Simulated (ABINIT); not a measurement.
# MnSi (Pm-3m) in ABINIT: reference runs

How does MnSi come out in PBE? The cell is run as given.

Program: ABINIT 10.8.3 (patched build). These are calculated values, not measurements. Logs are shortened: lines on timing, memory, paths and dates and some standing lists are left out, and cuts for length are marked. The log counts tension as positive stress, the text compression.

### 1 The crystal as given

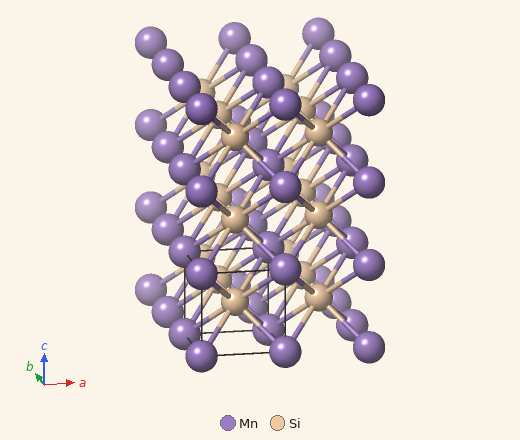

The structure, seen slightly off an axis (manganese light purple, silicon light orange).

The cell was built by a generator and needn't be a form met in nature.

### 2 Single point, PBE, collinear spin, ferromagnetic start

run.abi reads:

```
# Pseudopotentials
pp_dirpath "./"
pseudos "Mn.GGA_PBE-JTH.xml, Si.GGA_PBE-JTH.xml"

# Structure
acell 3.07218072 3.07218072 3.07218072 Angstrom
rprim
     1.0000000000     0.0000000000     0.0000000000
     0.0000000000     1.0000000000     0.0000000000
     0.0000000000     0.0000000000     1.0000000000
ntypat 2
znucl 25 14
natom 2
typat 1 2
xred
     0.0000000000     0.0000000000     0.0000000000
     0.5000000000     0.5000000000     0.5000000000

# Plane-wave basis
ecut 26.0
pawecutdg 48.0
pawxcdev 0

# k points
kptopt 1
ngkpt 9 9 9
nshiftk 1
shiftk 0.0 0.0 0.0

# Exchange and correlation
ixc 11

# Bands and occupations
nband 15
occopt 3
tsmear 0.00183747

# Spin
nsppol 2
spinat
     0.0000000000     0.0000000000     4.0000000000
     0.0000000000     0.0000000000     0.0000000000

# SCF cycle
nstep 100
tolvrs 1.0e-9

# Output
iomode 3
prtwf 0
prtden 0
prteig 0
prtebands 0
enunit 2
```

Potentials or basis: JTH PAW PBE v2.0.

Command:

```bash
$ abinit run.abi > log 2>&1
```

run.abo:

```text
.Version 10.8.3 of ABINIT
 Symmetries : space group Pm -3 m (#221); Bravais cP (primitive cubic)
================================================================================
 Values of the parameters that define the memory need of the present run
     intxc =       0    ionmov =       0      iscf =      17    lmnmax =      18
     lnmax =       6     mgfft =      30  mpssoang =       3    mqgrid =    3001
     natom =       2  nloc_mem =       2    nspden =       2   nspinor =       1
    nsppol =       2      nsym =      48    n1xccc =       1    ntypat =       2
    occopt =       3   xclevel =       2
       mpw =        1264          nfft =       27000          nkpt =          35
 PAW method is used; the additional fine FFT grid is defined by:
   mgfftf=        40    nfftf =     64000
================================================================================
================================================================================

--------------------------------------------------------------------------------
------------- Echo of variables that govern the present computation ------------
--------------------------------------------------------------------------------
 -outvars: echo values of preprocessed input variables --------
            acell      5.8055801701E+00  5.8055801701E+00  5.8055801701E+00 Bohr
              amu      5.49380500E+01  2.80855000E+01
             ecut      2.60000000E+01 Hartree
           enunit           2
              ixc          11
         kptrlatt        9    0    0      0    9    0      0    0    9
          kptrlen      5.22502215E+01
            natom           2
            nband          15
            ngfft          30      30      30
          ngfftdg          40      40      40
             nkpt          35
           nspden           2
           nsppol           2
            nstep         100
             nsym          48
           ntypat           2
           occopt           3
        pawecutdg      4.80000000E+01 Hartree
         pawxcdev           0
           prtden           0
        prtebands           0
           prteig           0
            prtwf           0
          spgroup         221
           spinat      0.0000000000E+00  0.0000000000E+00  4.0000000000E+00
                       0.0000000000E+00  0.0000000000E+00  0.0000000000E+00
           tolvrs      1.00000000E-09
           tsmear      1.83747000E-03 Hartree
            typat      1  2
           useylm           1
           xangst      0.0000000000E+00  0.0000000000E+00  0.0000000000E+00
                       1.5360903600E+00  1.5360903600E+00  1.5360903600E+00
            xcart      0.0000000000E+00  0.0000000000E+00  0.0000000000E+00
                       2.9027900850E+00  2.9027900850E+00  2.9027900850E+00
             xred      0.0000000000E+00  0.0000000000E+00  0.0000000000E+00
                       5.0000000000E-01  5.0000000000E-01  5.0000000000E-01
            znucl       25.00000   14.00000

================================================================================

[... 179 lines left out ...]
      occupation numbers for kpt#   1
   1.00000    1.00000    1.00000    1.00000    1.00000    1.00000    1.00000    1.00000
   1.00000    1.00000    0.00000    0.00000    0.00000    0.00000    0.00000
 prteigrs : prtvol=0 or 1, do not print more k-points.

 Eigenvalues (hartree) for nkpt=  35  k points, SPIN DOWN:
 kpt#   1, nband= 15, wtk=  0.00137, kpt=  0.0000  0.0000  0.0000 (reduced coord)
  -2.56371   -1.41599   -1.41599   -1.41599   -0.12541    0.24529    0.24529    0.33584
   0.33584    0.33584    0.39247    0.39247    0.39247    0.58974    0.58974
      occupation numbers for kpt#   1
   1.00000    1.00000    1.00000    1.00000    1.00000    1.00000    1.00000    0.00000
   0.00000    0.00000    0.00000    0.00000    0.00000    0.00000    0.00000
 prteigrs : prtvol=0 or 1, do not print more k-points.

 Fermi (or HOMO) energy (eV) =   8.25581   Average Vxc (eV)= -11.49633
 Eigenvalues (   eV  ) for nkpt=  35  k points, SPIN UP:
 kpt#   1, nband= 15, wtk=  0.00137, kpt=  0.0000  0.0000  0.0000 (reduced coord)
 -71.72290  -40.44997  -40.44997  -40.44997   -3.33757    5.58113    5.58113    7.31960
   7.31960    7.31960   10.76897   10.76897   10.76897   15.77209   15.77209
 prteigrs : prtvol=0 or 1, do not print more k-points.

 Eigenvalues (   eV  ) for nkpt=  35  k points, SPIN DOWN:
 kpt#   1, nband= 15, wtk=  0.00137, kpt=  0.0000  0.0000  0.0000 (reduced coord)
 -69.76211  -38.53113  -38.53113  -38.53113   -3.41249    6.67479    6.67479    9.13870
   9.13870    9.13870   10.67977   10.67977   10.67977   16.04769   16.04769
 prteigrs : prtvol=0 or 1, do not print more k-points.

--- !EnergyTerms
iteration_state     : {dtset: 1, }
comment             : Components of total free energy in Hartree
kinetic             :  1.41951881741438E+01
hartree             :  2.97476596598473E+01
xc                  : -6.10487165735787E+00
Ewald energy        : -6.71785580514636E+01
psp_core            :  3.35706194061047E+00
local_psp           : -7.62599827898008E+01
PAW spherical_terms : -6.55291809451797E+00
internal            : -1.08796420818539E+02
'-kT*entropy'       : -1.12630578994609E-03
total_energy        : -1.08797547124329E+02
total_energy_eV     : -2.96053207741543E+03
...

--- !EnergyTermsDC
iteration_state     : {dtset: 1, }
comment             : '"Double-counting" decomposition of free energy'
band_energy         : -1.19136114228638E+01
Ewald energy        : -6.71785580514636E+01
psp_core            :  3.35706194061047E+00
xc_dc               : -2.93098733510230E+01
PAW spherical_terms : -3.75143341592742E+00
internal            : -1.08796414300667E+02
'-kT*entropy'       : -1.12630578994609E-03
total_energy_dc     : -1.08797540606457E+02
total_energy_dc_eV  : -2.96053190005511E+03
...

--- !EnergyTermsWithPAWCore
iteration_state     : {dtset: 1, }
comment             : 'Components of total free energy, including PAW core contributions'
Total energy        : -1.44866644801165E+03
Total energy DC     : -1.44866644149378E+03
Total energy (eV)   : -3.94202222584385E+04
Total energy DC (eV): -3.94202220810782E+04
...

 Cartesian components of stress tensor (hartree/bohr^3)
  sigma(1 1)=  8.67936066E-04  sigma(3 2)=  0.00000000E+00
  sigma(2 2)=  8.67936066E-04  sigma(3 1)=  0.00000000E+00
  sigma(3 3)=  8.67936066E-04  sigma(2 1)=  0.00000000E+00

-Cartesian components of stress tensor (GPa)         [Pressure= -2.5536E+01 GPa]
- sigma(1 1)=  2.55355607E+01  sigma(3 2)=  0.00000000E+00
- sigma(2 2)=  2.55355607E+01  sigma(3 1)=  0.00000000E+00
- sigma(3 3)=  2.55355607E+01  sigma(2 1)=  0.00000000E+00

== END DATASET(S) ==============================================================
================================================================================

 -outvars: echo values of variables after computation  --------
            acell      5.8055801701E+00  5.8055801701E+00  5.8055801701E+00 Bohr
           etotal     -1.0879754061E+02
            fcart     -0.0000000000E+00 -0.0000000000E+00 -0.0000000000E+00
                      -0.0000000000E+00 -0.0000000000E+00 -0.0000000000E+00
           strten      8.6793606576E-04  8.6793606576E-04  8.6793606576E-04
                       0.0000000000E+00  0.0000000000E+00  0.0000000000E+00
           xangst      0.0000000000E+00  0.0000000000E+00  0.0000000000E+00
                       1.5360903600E+00  1.5360903600E+00  1.5360903600E+00
             xred      0.0000000000E+00  0.0000000000E+00  0.0000000000E+00
                       5.0000000000E-01  5.0000000000E-01  5.0000000000E-01
 Calculation completed.
```

Wall time 82 s (1 thread of Arm Neoverse V1, shared host); peak memory 0.15 GiB.

Results:

```
Free energy                                           : -2960.5319 eV
Pressure                                              : -25.5 GPa
Band gap on the k mesh                                : none (metal or under the smearing width)
Net moment                                            : 1.64 μB per cell
Site moments                                          : Mn +1.76; Si -0.10 μB
Valence electrons inside the program's atomic spheres : Mn 13.18; Si 1.43
```

Levels at points of the mesh, in eV from the Fermi level:
Spin up:
```csv
k point,band 8,band 9,band 10,band 11,band 12,band 13
"(0.00, 0.00, 0.00)",-0.94,-0.94,-0.94,2.51,2.51,2.51
```
Spin down:
```tsv
k point	band 7	band 8	band 9	band 10	band 11	band 12
(0.00, 0.00, 0.00)	-1.58	0.88	0.88	0.88	2.42	2.42
```

Caveat: so large a pressure means that the cell lies far from this level's equilibrium, or that cutoff or potentials fall short.
